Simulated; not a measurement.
A series of calculations on YbSi2

### Relaxation

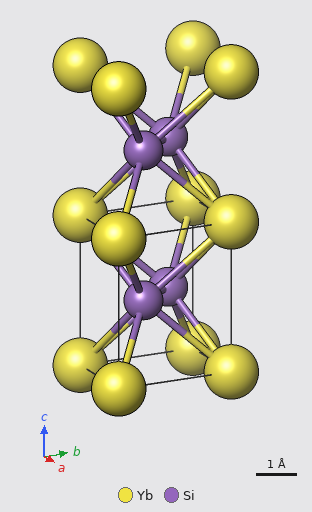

Starting structure of crystalline YbSi2 (built on the AlB2 type). Style: ball-and-stick. Shown: the cell of the calculation, repeated 1 × 1 × 2 with one cell outlined, slightly off an axis.

Case: volume × 0.960.

Level of theory: DFT PBE, scalar-relativistic, plane waves, PAW.

Input
```yaml
crystal:
  lattice:
    - [3.9979676821, 0.0, 0.0]
    - [-1.9989838411, 3.4623415762, 0.0]
    - [0.0, 0.0, 3.868310184]
  atoms:
    - { symbol: Yb, position: [0.0, 0.0, 0.0] }
    - { symbol: Si, position: [0.3333333333, 0.6666666667, 0.5] }
    - { symbol: Si, position: [0.6666666667, 0.3333333333, 0.5] }
basis:
  ecutwfc: 420
  ecutrho_ratio: 4
kpoints:
  mp_grid: { grid: [10, 10, 8] }
hamiltonian:
  xc: pbe
scf:
  occupations: { method: gaussian, width: 0.05 }
output:
  forces: true
  stress: true
  eigenvalues: true
relax:
  f_tol: 0.01
  max_steps: 40
  cell: { stress_tol: 0.1, fix: [volume] }
```

Run as
```bash
dft run input.yaml --threads 2 --pin off --max-ram 2662MiB --backend cpu --events-out ev --progress --plain --runs-dir out
```

Q: Where does the relaxation end?

A: The energy falls by 0.5 meV per cell of the calculation in 2 accepted moves (3 points after the start). All forces vanish by symmetry, so only the cell relaxes. Pressure: 3.20 GPa at the start and 3.03 GPa at the end. The SCF was repeated once at an unchanged geometry on a basis and grid sized afresh for the cell, which shifted the energy by less than 0.05 meV per cell of the calculation at most. The atoms keep their places relative to the cell (all moves are under 0.005 Å). The drawn cell changes at constant volume: a = b 3.998 → 4.007 Å (+0.2 %), c 3.868 → 3.852 Å (−0.4 %). Among the contacts that change: Si2–Si3 2.308 → 2.313 Å. The space group stays P6/mmm (No. 191). Cost: 9 s on 2 threads of Arm Neoverse V2 (shared host), peak memory 0.34 GiB.

The structure at the end:

```
Yb Si
1.0
     4.00652    0.00000    0.00000
    -2.00326    3.46975    0.00000
     0.00000    0.00000    3.85181
Yb Si
1 2
Direct
  0.00000 0.00000 0.00000
  0.33333 0.66667 0.50000
  0.66667 0.33333 0.50000
```

Limits of the set-up: 4f states are treated without a Hubbard U.

### Relaxation

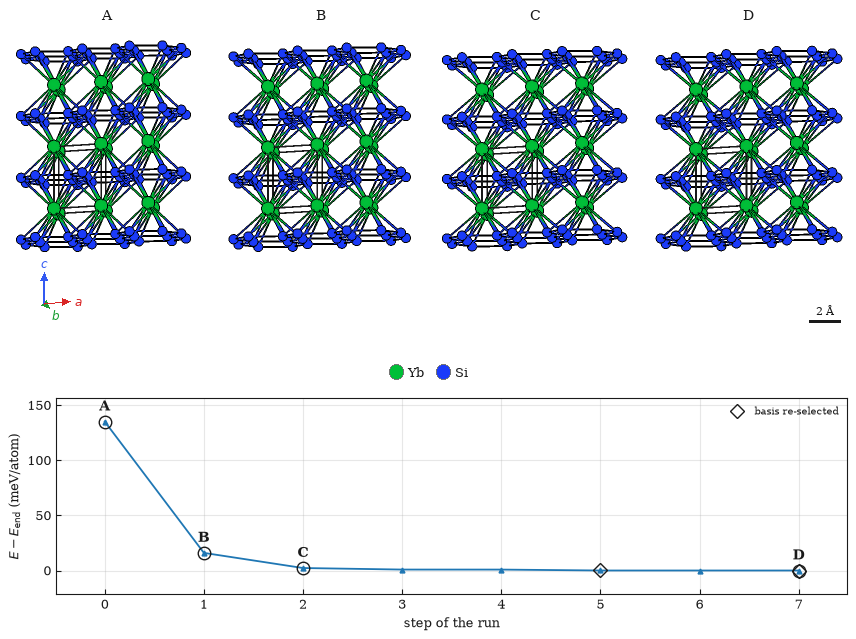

Frames of a relaxation of a crystal of YbSi2 (built on the AlB2 type), marked on the history of the run. The picture is a ball-and-stick view of the cell of the calculation, repeated 2 × 1 × 2 with one cell outlined, seen from a free direction.

All numbers below come from DFT PBE, scalar-relativistic, plane waves, PAW. (plane-wave cutoff 420 eV; k-point mesh 10 × 10 × 8; occupations gaussian; smearing width 0.05 eV; no spin polarisation; cell and atoms relaxed; force threshold 0.01 eV/Å; at most 60 steps)

**What happens along the run?**

The energy falls by 135 meV per atom in 5 accepted moves (7 points after the start). All forces vanish by symmetry, so only the cell relaxes. The pressure goes from 14.39 to 0.00 GPa. At 2 points the geometry stayed and the basis and grid were re-selected for the new cell (energy shift of 0.8 meV per atom at most each time). No atom moves by more than 0.005 Å relative to the cell. The volume changes by +10.1 %, with a = b 3.780 → 4.045 Å (+7.0 %), c 4.093 → 3.936 Å (−3.8 %). Among the contacts that change: Si–Si 2.182 → 2.336 Å, Si–Yb 2.992 → 3.054 Å. The space group stays P6/mmm (No. 191). Cost: 20 s on 2 threads of Arm Neoverse V2, on a shared host, peak memory 0.33 GiB. Energy changes below include the shifts from bases selected anew. From step 0 to 1: volume +7.4 %, energy −119 meV per atom. From step 1 to 2: volume +0.9 %, energy −13.7 meV per atom. From step 2 to 7: volume +1.6 %, energy −2.2 meV per atom.

```csv
step,"E − E(0), meV/atom","pressure, GPa","volume, Å³/atom",note
0,0.00,14.39,16.884,
1,-119.10,3.27,18.140,
2,-132.84,1.31,18.305,
3,-134.23,0.12,18.561,
4,-134.26,0.00,18.581,
5,-135.09,0.05,18.581,"same geometry, new basis"
6,-135.09,0.00,18.593,
7,-135.09,0.00,18.593,"same geometry, new basis"
```

Limits of the set-up: 4f states are treated without a Hubbard U.

### A change

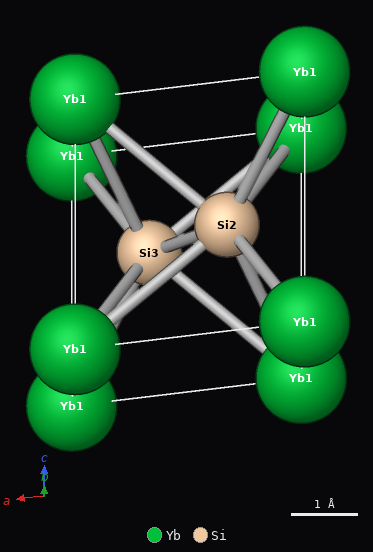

The starting point is a crystal of YbSi2 (built on the AlB2 type). The picture is a ball-and-stick view of the cell of the calculation, seen from a free direction.

The calculation used DFT PBE, scalar-relativistic, plane waves, PAW. (plane-wave cutoff 420 eV; k-point mesh 10 × 10 × 8; occupations gaussian; smearing width 0.05 eV; no spin polarisation)

The variant: The cell is strained by +1.5 % along [1 0 1], −1.5 % along [1 0 −1], none along the third axis (volume 0.0 %), the atoms keeping their fractional coordinates. No relaxation follows.

Input
```yaml
crystal:
  lattice:
    - [4.0452145663, 0.0, 0.0606782185]
    - [-2.0226072832, 3.5032585782, -0.0303391092]
    - [0.0590386952, 0.0, 3.9359130125]
  atoms:
    - { symbol: Yb, position: [0.0, 0.0, 0.0] }
    - { symbol: Si, position: [0.3333333333, 0.6666666667, 0.5] }
    - { symbol: Si, position: [0.6666666667, 0.3333333333, 0.5] }
basis:
  ecutwfc: 420
  ecutrho_ratio: 4
kpoints:
  mp_grid: { grid: [10, 10, 8] }
hamiltonian:
  xc: pbe
scf:
  occupations: { method: gaussian, width: 0.05 }
output:
  forces: true
  stress: true
  eigenvalues: true
```

Launched with:
```bash
dft run input.yaml --threads 2 --pin off --max-ram 2662MiB --backend cpu --events-out ev --progress --plain --runs-dir out
```

Q: Predict the response.

A: The energy rises by 3.1 meV per atom. Pressure: 0.0 GPa before, 0.1 GPa after. The principal stresses (compression positive) are 1.9 GPa along [1 0 −1], 0.1 GPa along [1 2 0], −1.6 GPa along [1 0 1]. The largest forces, 0.01 eV/Å, act on Si2 and Si3. Near-neighbour distances before and after: Si–Yb 3.054 → 3.015 to 3.093 Å. The space group (tolerance 0.01 Å) goes from P6/mmm (No. 191) to C2/m (No. 12).

Drawn alike, the variant:

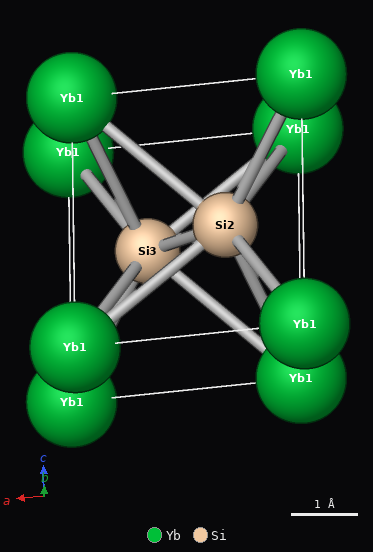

Limits of the set-up: 4f states are treated without a Hubbard U.
